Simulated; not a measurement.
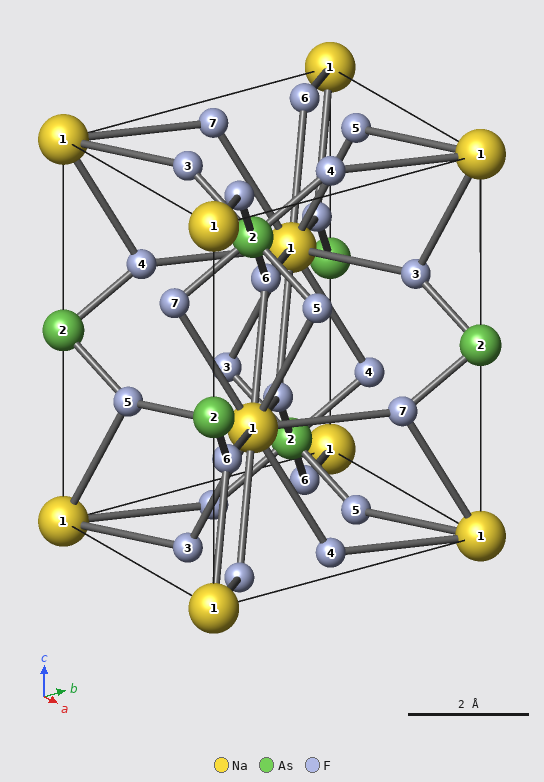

*The structure as given in the input (ball-and-stick view of the cell 3 times as large as that of the calculation, set on its symmetry axes, seen slightly off an axis; atoms are numbered from 1 in the order of the input).*

# NaAsF6: band-structure calculation

NaAsF6 (R-3m, 8 atoms in the cell), computed with DFT, r2SCAN+rVV10, plane waves, PAW, no spin polarisation.

The structure was built on a prototype by a generator; it need not be a known phase. The geometry comes from this level: r2scan-rvv10. Figures and captions count atoms from 1; the log counts them from 0 in places.

**The input**
```yaml
crystal:
  lattice:
    - [3.5448301697, 2.0466086527, 2.1899654384]
    - [-3.5448301697, 2.0466086527, 2.1899654384]
    - [0.0, -4.0932173054, 2.1899654385]
  atoms:
    - { symbol: Na, position: [0.0, 0.0, 0.0] }
    - { symbol: As, position: [0.5, 0.5, 0.5] }
    - { symbol: F, position: [0.4278684079, 0.77033107, 0.77033107] }
    - { symbol: F, position: [0.77033107, 0.77033107, 0.4278684079] }
    - { symbol: F, position: [0.5721315921, 0.22966893, 0.22966893] }
    - { symbol: F, position: [0.22966893, 0.5721315921, 0.22966893] }
    - { symbol: F, position: [0.22966893, 0.22966893, 0.5721315921] }
    - { symbol: F, position: [0.77033107, 0.4278684079, 0.77033107] }
kpoints:
  mp_grid: { grid: [6, 6, 6] }
  band_path:
    path:
      - [0.0, 0.0, 0.0]
      - [0.5, 0.0, 0.0]
      - [0.5, -0.5, 0.5]
      - [0.3574997466, -0.6425002534, 0.3574997466]
      - [0.5, -0.5, 0.0]
    npoints: 1
hamiltonian:
  xc: r2scan
  dispersion: rvv10
scf:
  occupations: { method: fermi_dirac, width: 0.03 }
  n_extra_bands: 6
output:
  forces: true
  stress: true
  eigenvalues: true
```

Launched with:
```bash
dft run input.yaml --threads 4 --pin off --max-ram 4608MiB --backend cpu --events-out ev --progress --plain --runs-dir out
```

**What the program printed**
```
scf.n_extra_bands = 6 over 33 filled bands (N_el = 66.0): the run solves 39 bands
Engine: dft, x86_64-unknown-linux-gnu
Pseudopotentials: kind: paw
Pseudopotential: Na, paw, valence charge 9, recommended cutoff 500 eV (meta_gga), Na.paw
Pseudopotential: As, paw, valence charge 15, recommended cutoff 500 eV (meta_gga), As.paw
Pseudopotential: F, paw, valence charge 7, recommended cutoff 500 eV (meta_gga), F.paw
Functional definition: r2SCAN+rVV10
  parameter k0 = 0.174
  parameter k1 = 0.065
  parameter a1 = 4.9479
  exchange = r2scan_x(k0 = k0, k1 = k1, a1 = a1)
  correlation = r2scan_c + rvv10(11.95, 0.0093)
Crystal: 8 atoms, lattice volume = 95.328 Å³
Basis set: ecut = 500 eV, 2455 PW (Γ), exchange–correlation on 160×160×160 points (64 copies of the dense FFT grid, shifted against one another)
Bands: 39, of which v1, the nominal top of the filled ones, is band 33 counted from 1 (32 counted from 0)
Symmetry: 12 space group operations
Space group: R-3m (ITA 166), of the structure as read, at distance tolerance 4.6e-5 Å
k-points: 32 of 216
Non-local potential: Na, projectors of the file, l = 0: 3, l = 1: 2, l = 2: 1
Non-local potential: As, projectors of the file, l = 0: 2, l = 1: 2, l = 2: 3, l = 3: 1
Non-local potential: F, projectors of the file, l = 0: 2, l = 1: 2, l = 2: 1
PAW form: soft (Blöchl's): semilocal exchange-correlation on the pseudo side does not see the compensation charge
rVV10 density: all electrons in the spheres
PAW frozen core: Na, regenerated for the run's functional (the file was generated under x = pbe(κ = 0.804, μ = 0.2195149727645171), c = pbe(β = 0.06672455060314922))
PAW frozen core: As, regenerated for the run's functional (the file was generated under x = pbe(κ = 0.804, μ = 0.2195149727645171), c = pbe(β = 0.06672455060314922))
PAW frozen core: F, regenerated for the run's functional (the file was generated under x = pbe(κ = 0.804, μ = 0.2195149727645171), c = pbe(β = 0.06672455060314922))
PAW one-centre angular grid: Na, 302 points (default); XC on 339 of its mesh's 2595 points in the sphere
PAW one-centre angular grid: As, 590 points (default); XC on 160 Gauss nodes
PAW one-centre angular grid: F, 302 points (default); XC on 160 Gauss nodes
Initial density: superposition of atomic densities (neutral atoms: chi_scale 0, normalization atom), corrected by the library's trained network
Initial wavefunctions: pseudopotential atomic-orbital guess
Functional: x = r2scan, c = r2scan + rvv10(b = 11.95, C = 0.0093); τ floored in thin density (d = 2e-4 eV/Å³)
SCF iter   1: F=—  HF=-11210.856923 eV  |F-HF|=—  |Δ(HF+E_count)|=         —  Δρ=8.29e-3  dr2=5.46e-2  dr2_τ=2.96e-1  ethr=1.77e-3  ⟨swp⟩=6.1  Hψ=5019  notcnv=0  defer=11
preconditioner: auto → Resta (q_TF=auto, 2.566 Å⁻¹)  ε∞=2.8  [insulator: Δε(μ)=6.097 eV  Ē_g=20.979 eV  σ=0.030 eV  W_gap=1.00  n_scr=24 (ndim 8)  ℏωp=27.9 eV  f_vac=0.179  D(μ)=0.00/eV (n_scr^D=0)  ε∞_Penn≈2.8]
SCF iter   2: F=—  HF=-11210.962780 eV  |F-HF|=—  |Δ(HF+E_count)|=   1.06e-1  Δρ=4.13e-3  dr2=8.67e-3  dr2_τ=1.33e-3  ethr=8.28e-5  ⟨swp⟩=3.0  Hψ=2682  notcnv=0  defer=33
SCF iter   3: F=—  HF=-11210.962779 eV  |F-HF|=—  |Δ(HF+E_count)|=   1.24e-6  Δρ=1.13e-3  dr2=7.26e-4  dr2_τ=9.26e-5  ethr=1.31e-5  ⟨swp⟩=2.0  Hψ=2046  notcnv=0  defer=33
SCF iter   4: F=—  HF=-11210.962789 eV  |F-HF|=—  |Δ(HF+E_count)|=   1.06e-5  Δρ=2.49e-4  dr2=2.26e-5  dr2_τ=4.36e-6  ethr=1.10e-6  ⟨swp⟩=2.9  Hψ=2506  notcnv=0  defer=33
SCF iter   5: F=—  HF=-11210.962792 eV  |F-HF|=—  |Δ(HF+E_count)|=   2.24e-6  Δρ=6.65e-5  dr2=2.10e-6  dr2_τ=3.53e-7  ethr=3.43e-8  ⟨swp⟩=2.0  Hψ=2098  notcnv=0  defer=33
SCF iter   6: F=—  HF=-11210.962793 eV  |F-HF|=—  |Δ(HF+E_count)|=   1.10e-6  Δρ=1.31e-5  dr2=1.05e-7  dr2_τ=1.27e-8  ethr=3.18e-9  ⟨swp⟩=2.0  Hψ=2006  notcnv=0  defer=33
SCF iter   7: F=-11210.962793 eV  HF=-11210.962793 eV  |F-HF|=8.80e-9  |Δ(HF+E_count)|=   3.65e-8  Δρ=4.78e-6  dr2=1.41e-8  dr2_τ=2.14e-9  ethr=1.52e-10  ⟨swp⟩=9.5  Hψ=4916  notcnv=0
SCF 1 converged in 7 iterations: F = -11210.962793 eV  dr2 = 1.41e-8
  greatest PAW one-centre occupation: 1.000 electrons in one spin orbital (limit 2), on the Na atom at site 0 (counted from 0), in its partial waves of l = 0
NSCF: frozen V_eff on 5 k-points
SCF converged after 7 iterations
Free energy (F): -11210.962793 eV
Harris-Foulkes:  -11210.962793 eV  (|F-HF|=8.80e-9)
Internal energy: -11210.962793 eV  (E = F + TS)
E sigma→0 (E₀):  -11210.962793 eV
Fermi energy:    4.012387 eV
--- Per-component energies (eV) ---
  E_band       = -871.846895
  E_kinetic    = 1474.397460
  E_local      = -7224.212136  (includes V_loc(G=0)·N_el)
  E_nonlocal   = -108.484768
  E_hartree    = 3012.180252
  E_xc         = -579.707470
  E_vxc        = -832.257430  (∫ρ·V_xc dr)
  E_paw        = -3344.489806  (= ΣΔE_a)
  E_vpaw       = -267.059664  (= ΣTr[D̂ρ^β])
  E_aug_tail   = 0.003995  (compensation charges beyond the density's cutoff)
  E_vtau       = 61.407930  (kinetic-family band-sum trace: ∫τ·v_τ [+ j·A + Jᵃ·Aᵃ] dr)
  E_ewald      = -4438.978296
  E_core_change = -1.672024  (= ΣΔE_core)
  E_smearing   = -0.000000  (= −TS)
  E_closure    = -0.000000  (closes the sum)
  Σ components = -11210.962793   (vs F -11210.962793, Δ=0.00e0)
--- Forces (eV/Å), atoms counted from 1 ---
  atom   1  Na     0.00000000    -0.00000000    -0.00000000
  atom   2  As    -0.00000000     0.00000000     0.00000000
  atom   3  F      0.00014720     0.00008499    -0.00032214
  atom   4  F      0.00000000    -0.00016997    -0.00032214
  atom   5  F     -0.00014720    -0.00008499     0.00032214
  atom   6  F      0.00014720    -0.00008499     0.00032214
  atom   7  F      0.00000000     0.00016997     0.00032214
  atom   8  F     -0.00014720     0.00008499    -0.00032214
  max |Σ_I F_I| component: 9.49e-19 eV/Å
--- Stress (GPa, compression-positive) ---
        0.005203       0.000000      -0.000000
        0.000000       0.005203       0.000000
       -0.000000       0.000000       0.015682
  P = ⅓ Tr σ = 0.0087 GPa (0.087 kbar)
--- Band table (eV; the first three rows and the last of 32) ---
  k-point 0: bands = ["-48.5923", "-35.0120", "-35.0120", "-34.8125", "-34.8064", "-34.8064", "-23.0325", "-21.3366", "-21.2701", "-21.2701", "-20.4767", "-20.4767", "-19.0043", "-18.9876", "-18.9876", "-8.0167", "-3.6296", "-3.6285", "-3.6285", "-2.1286", "-2.1286", "-1.6034", "-1.2410", "-1.2410", "-0.8886", "-0.7932", "-0.7932", "-0.1840", "0.2465", "0.2465", "0.2608", "0.2608", "0.9937", "7.0066", "11.8408", "14.1411", "14.1411", "14.5900", "16.7685"]
  k-point 1: bands = ["-48.5923", "-35.0120", "-35.0119", "-34.8125", "-34.8064", "-34.8064", "-23.0047", "-21.3712", "-21.2863", "-21.2709", "-20.4742", "-20.4647", "-19.0065", "-18.9875", "-18.9852", "-7.9316", "-3.7647", "-3.7522", "-3.6520", "-2.0618", "-2.0285", "-1.6621", "-1.3442", "-1.1810", "-0.8013", "-0.6992", "-0.5918", "-0.3064", "0.0685", "0.1822", "0.3098", "0.3480", "0.9348", "7.2744", "11.8265", "14.0519", "14.0854", "14.5143", "16.0462"]
  k-point 2: bands = ["-48.5923", "-35.0121", "-35.0119", "-34.8125", "-34.8064", "-34.8063", "-22.9446", "-21.4703", "-21.2894", "-21.2726", "-20.4694", "-20.4452", "-19.0111", "-18.9872", "-18.9802", "-7.7493", "-3.9989", "-3.9762", "-3.6953", "-2.1539", "-1.8497", "-1.6609", "-1.1430", "-1.0636", "-0.7192", "-0.6930", "-0.5050", "-0.3405", "-0.1550", "0.1717", "0.3240", "0.4354", "0.7840", "7.8379", "11.7289", "13.8664", "13.9530", "14.3689", "15.5524"]
  k-point 31: bands = ["-48.5923", "-35.0123", "-35.0123", "-34.8126", "-34.8062", "-34.8062", "-22.7866", "-21.4418", "-21.2443", "-21.2443", "-20.6496", "-20.6496", "-19.0149", "-18.9657", "-18.9657", "-7.6546", "-4.1736", "-3.4994", "-3.4994", "-2.1432", "-1.7685", "-1.7685", "-1.1146", "-1.1146", "-1.0250", "-1.0250", "-0.5300", "-0.1403", "-0.1403", "0.1559", "0.4498", "0.5287", "0.5287", "8.1126", "12.9392", "14.2894", "14.2894", "14.5667", "15.0306"]
```

**File bands.tsv**
```
# k_distance	band_0	band_1	band_2	band_3	band_4	band_5	band_6	band_7	band_8	band_9	band_10	band_11	band_12	band_13	band_14	band_15	band_16	band_17	band_18	band_19	band_20	band_21	band_22	band_23	band_24	band_25	band_26	band_27	band_28	band_29	band_30	band_31	band_32	band_33	band_34	band_35	band_36	band_37	band_38
# fermi_ev = 4.012387
# lock_threshold_ev = 1e-6
# [0, 0, 0] at k_distance = 0.000000
# [0.5, 0, 0] at k_distance = 0.700333
# [0.5, -0.5, 0.5] at k_distance = 1.586580
# [0.3574997466, -0.6425002534, 0.3574997466] at k_distance = 1.995424
# [0.5, -0.5, 0] at k_distance = 2.511775
# levels_relative_to = fermi_ev
# free_energy_ev = -11210.962793
# largest_residual_norms_ev = 5.680e-4 4.140e-4 4.277e-4 2.631e-4 2.516e-4 2.725e-4 2.915e-4 1.844e-4 1.882e-4 2.087e-4 1.450e-4 2.009e-4 4.463e-4 5.306e-4 5.759e-4 8.501e-4 8.050e-4 9.526e-4 1.035e-3 7.455e-4 6.405e-4 8.960e-4 9.444e-4 9.490e-4 8.147e-4 9.408e-4 8.986e-4 7.768e-4 7.559e-4 7.532e-4 8.011e-4 5.596e-4 6.355e-4 1.637e-3 6.738e-4 1.228e-3 1.026e-3 1.273e-3 2.055e-3
0.000000	-52.604736	-39.024349	-39.024349	-38.824899	-38.818777	-38.818777	-27.044849	-25.349009	-25.282512	-25.282512	-24.489057	-24.489057	-23.016702	-23.000023	-23.000023	-12.029070	-7.642010	-7.640878	-7.640878	-6.140959	-6.140959	-5.615797	-5.253371	-5.253371	-4.900983	-4.805630	-4.805630	-4.196395	-3.765932	-3.765932	-3.751589	-3.751589	-3.018665	2.994201	7.828403	10.128676	10.128676	10.577569	12.756159
0.700333	-52.604699	-39.024473	-39.024308	-38.824911	-38.818780	-38.818652	-26.924081	-25.536593	-25.300067	-25.285756	-24.479384	-24.449404	-23.025807	-22.999384	-22.989952	-11.663119	-8.137767	-8.076126	-7.728162	-6.246357	-5.863129	-5.453116	-5.016665	-5.004491	-4.956218	-4.753672	-4.467720	-4.243417	-4.238084	-3.762167	-3.750215	-3.543247	-3.327312	4.134104	7.614131	9.758697	9.867564	10.296404	11.402362
1.586580	-52.604639	-39.024690	-39.024690	-38.824944	-38.818607	-38.818607	-26.799016	-25.454180	-25.256704	-25.256704	-24.661994	-24.661994	-23.027252	-22.978115	-22.978115	-11.666956	-8.185957	-7.511822	-7.511822	-6.155630	-5.780912	-5.780912	-5.126973	-5.126973	-5.037425	-5.037425	-4.542422	-4.152730	-4.152730	-3.856486	-3.562559	-3.483691	-3.483691	4.100198	8.926819	10.277030	10.277030	10.554330	11.018190
1.995424	-52.604660	-39.024570	-39.024570	-38.824929	-38.818642	-38.818642	-26.799104	-25.504931	-25.336838	-25.336838	-24.539436	-24.539436	-23.020179	-22.985420	-22.985420	-11.497914	-8.250383	-7.903953	-7.903953	-6.083591	-5.731283	-5.731283	-5.044901	-5.044901	-4.739748	-4.623310	-4.623310	-4.231324	-4.231324	-4.127936	-3.509697	-3.509697	-3.395851	4.429273	8.452954	9.425947	9.425947	10.410688	12.319102
2.511775	-52.604670	-39.024656	-39.024368	-38.824916	-38.818727	-38.818594	-26.831111	-25.499751	-25.460098	-25.209918	-24.609065	-24.417195	-23.021981	-22.993640	-22.986743	-11.534855	-8.199118	-8.178739	-7.588607	-6.262507	-6.092237	-5.200405	-5.182593	-5.116828	-4.796784	-4.692513	-4.335908	-4.296167	-4.075071	-3.854165	-3.754225	-3.607210	-3.447905	4.386417	8.673945	8.903752	9.524438	10.400742	12.126159
```

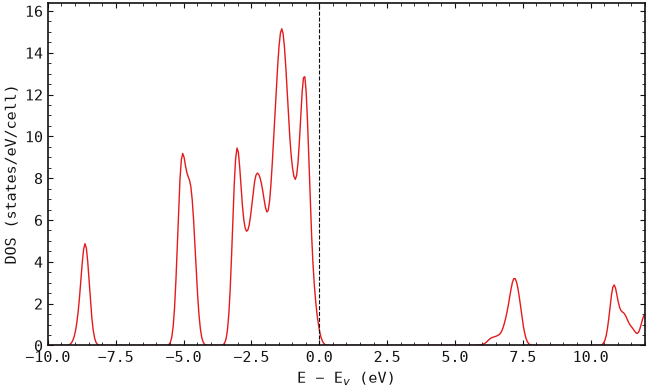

*Density of states (the curve is built from the levels of the k mesh with Gaussians 0.3 eV wide, which also blur the band edges), with energies from the valence-band top.*

There is a gap of 6.01 eV on the k-point mesh. Small ripples come from the finite k-point mesh.

**Key numbers**

```csv
quantity,value
outcome,converged
space group (tolerance 0.01 Å),R-3m (166)
electrons treated,66
free energy,−11210.9628 eV
Fermi energy,4.012 eV
gap on the k-point mesh,6.01 eV
pressure,0.01 GPa
largest force (length of the vector),under 0.001 eV/Å
hardware,"4 threads of INTEL XEON PLATINUM @ 2.10GHz (Emerald Rapids), 24 GiB of memory available, shared host"
wall time,4.7 s (CPU time 17 s)
peak memory,0.81 GiB
```
